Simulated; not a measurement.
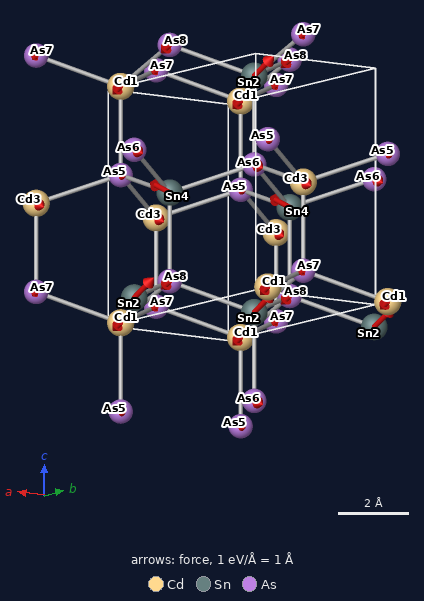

Starting geometry of crystalline CdSnAs₂ (a generated structure, set up in Pmn2_1) with the computed forces as red arrows. The picture is a ball-and-stick view of the cell of the calculation, seen from a free direction.

Computed with DFT, PBEsol, plane waves, PAW.

Input file:
```yaml
crystal:
  lattice:
    - [4.2017730551, 0.0, 0.0]
    - [0.0, 7.2776844133, 0.0]
    - [0.0, 0.0, 6.861495399]
  atoms:
    - { symbol: Cd, position: [0.0, 0.0833333333, 0.0] }
    - { symbol: Sn, position: [0.5, 0.5833333333, 0.0] }
    - { symbol: Cd, position: [0.5, 0.9166666667, 0.5] }
    - { symbol: Sn, position: [0.0, 0.4166666667, 0.5] }
    - { symbol: As, position: [0.0, 0.0833333333, 0.625] }
    - { symbol: As, position: [0.5, 0.5833333333, 0.625] }
    - { symbol: As, position: [0.5, 0.9166666667, 0.125] }
    - { symbol: As, position: [0.0, 0.4166666667, 0.125] }
kpoints:
  mp_grid: { grid: [6, 4, 4] }
hamiltonian:
  xc: pbesol
scf:
  occupations: { method: fermi_dirac, width: 0.03 }
relax:
  f_tol: 0.01
  cell: {}
  max_steps: 120
```

Command:
```bash
dft run input.yaml --threads 2 --pin off --max-ram 29491MiB --backend cpu --events-out ev --progress --plain --runs-dir out
```

What follows when this structure is relaxed?

Answer. It isn't relaxed: the largest force vector, on Sn atoms, is 1.07 eV/Å. The final displacements follow the starting forces only in part (cosine between the two patterns 0.70). The largest moves relative to the cell, 0.16 Å, are those of Cd1 and Cd3. Cd1 goes along [0 −3 −2]. By element the largest moves are Cd 0.16 Å, Sn 0.11 Å, As 0.10 Å. Cell: a 4.202 → 4.308 Å (+2.5 %), b 7.278 → 7.440 Å (+2.2 %), c 6.861 → 7.031 Å (+2.5 %). Volume +7.4 %. Some distances before and after: Sn2–As6 2.573 → 2.706 Å, Cd1–As8 2.573 → 2.704 Å, Sn2–As8 2.573 → 2.688 Å, Sn2–As7 2.573 → 2.556 Å. Bond angles that change, for instance: As7–Sn2–As8 109.5° → 114.0°, As7–Cd1–As8 109.5° → 105.0°, As6–Sn2–As7 109.5° → 105.9°. The space group stays Pmn2_1 (No. 31). After 5 accepted moves (6 points after the start) the energy has fallen by 49.5 meV per atom. Largest force component: 0.97 eV/Å at the start, 0.0042 eV/Å at the end. The pressure goes from 4.53 to 0.00 GPa. The SCF was repeated once at an unchanged geometry on a basis and grid sized afresh for the cell, which shifted the energy by 0.4 meV per atom at most.

The PBEsol relaxation behind this (8 atoms in its input) needed 1.8 min of wall time on 2 threads of AMD EPYC 7R13 (Zen 3), with a peak memory of 0.94 GiB. The host was shared with other jobs. The program was a development build.
